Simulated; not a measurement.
System: Ru.

Input file:

```
crystal:
  lattice:
    - [2.4839791888, 0.0, 0.0]
    - [0.0, 2.4839791888, 0.0]
    - [0.0, 0.0, 2.4839791888]
  atoms:
    - { symbol: Ru, position: [0.0, 0.0, 0.0] }
hamiltonian:
  xc: blyp
  pseudopotentials:
    kind: paw
    paw:
      Ru: "pseudopotentials/Ru.paw"
basis:
  ecutwfc: 420
  fft_grid_basis: typed
kpoints:
  mp_grid: { grid: [14, 14, 14], shift: [0, 0, 0] }
magnetization:
  spin_polarized: false
scf:
  occupations: { method: fermi_dirac, width: 0.1 }
  lower_state_search: "off"
output:
  stress: true
  write_density: true
  write_potential: true
  elf: true
  volumetric_format: npy
```

Below, planes, directions and counts refer to the conventional cell (a = 2.48 Å, b = 2.48 Å, c = 2.48 Å, α = 90.00°, β = 90.00°, γ = 90.00°).

Space group Pm-3m; set up as Ru, simple cubic; a generated structure, not necessarily the stable one; changed on purpose from its base cell (volume × 0.92); computed pressure about 19 GPa in this cell; computed without spin polarisation.

Level of theory: DFT, BLYP, plane waves (420 eV) with PAW, scalar-relativistic.

### What will maps of the valence pseudo-density and electron localisation function show?

Ru–Ru (2.48 Å): ρ at the midpoint is about 0.54 e/Å³; the ELF is about 0.25 at the midpoint: no shared electron pair shows on this line.

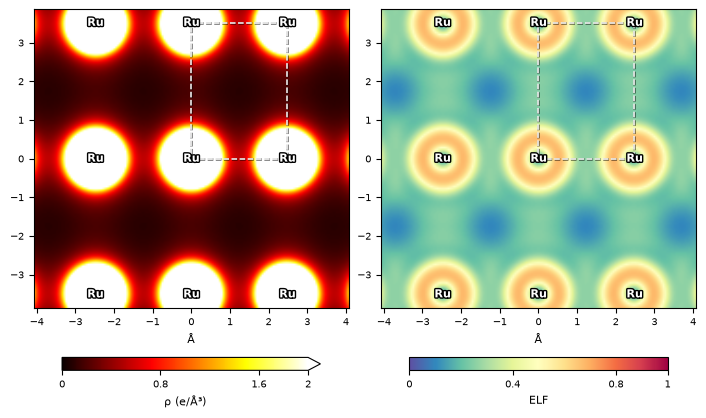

Computed valence pseudo-density and electron localisation function on the (011) plane of the conventional cell, in this order. 

In a PAW calculation such maps are meaningful between the atoms, not at the nuclei.

The BLYP equation of state behind this took 0.98 s of wall time on 2 threads (processor not recorded). The program was a development build.
